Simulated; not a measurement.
System: K (space group P6/mmm).

Method: plane-wave DFT, scalar-relativistic PAW made under PBE with cores redone for the functional, no dispersion; the given relaxed cell is scaled uniformly, energy at zero smearing counts from the unscaled cell, pressure at the given Fermi-Dirac smearing is positive in compression. All runs: no spin polarisation.

wave cutoff 420 eV; smearing width 0.1 eV; k mesh 6×6×8.

V(given) differs: LDA 64.74 Å³/atom, PBEsol 71.45 Å³/atom.

Describe the result: the pressure against V/V(given), with one curve for each functional. The cases: LDA; PBEsol.

The fitted equilibrium volumes, smallest first, are LDA 64.56, PBEsol 71.37 Å³/atom. The fitted bulk moduli, smallest first, are PBEsol 3.64, LDA 4.38 GPa. For LDA, the pressure falls from 0.70 GPa at V/V(given) 0.88 to −0.40 GPa at 1.12, and changes sign near 1.00. For PBEsol, the pressure falls from 0.60 GPa at V/V(given) 0.88 to −0.32 GPa at 1.12, and changes sign near 1.00.

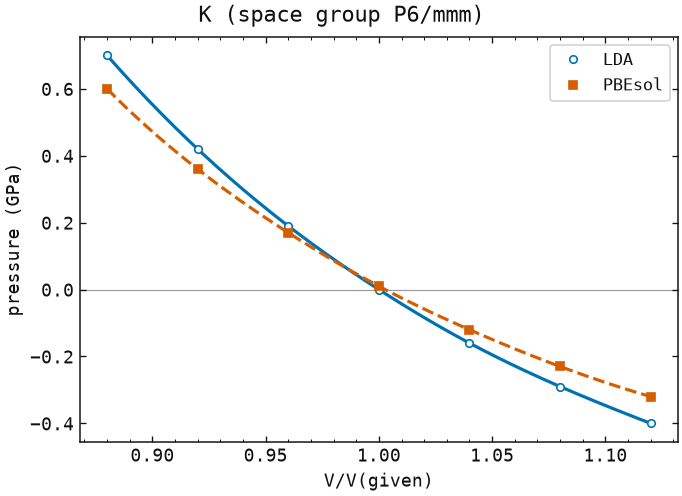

Time and hardware: 14 timed runs behind this (inputs of 3 atoms) took 2.4 to 4.2 s of wall time each (median 2.7 s), on 2 threads of Arm Neoverse V1 or Arm Neoverse V2. The hosts were shared with other jobs. The program was a development build.
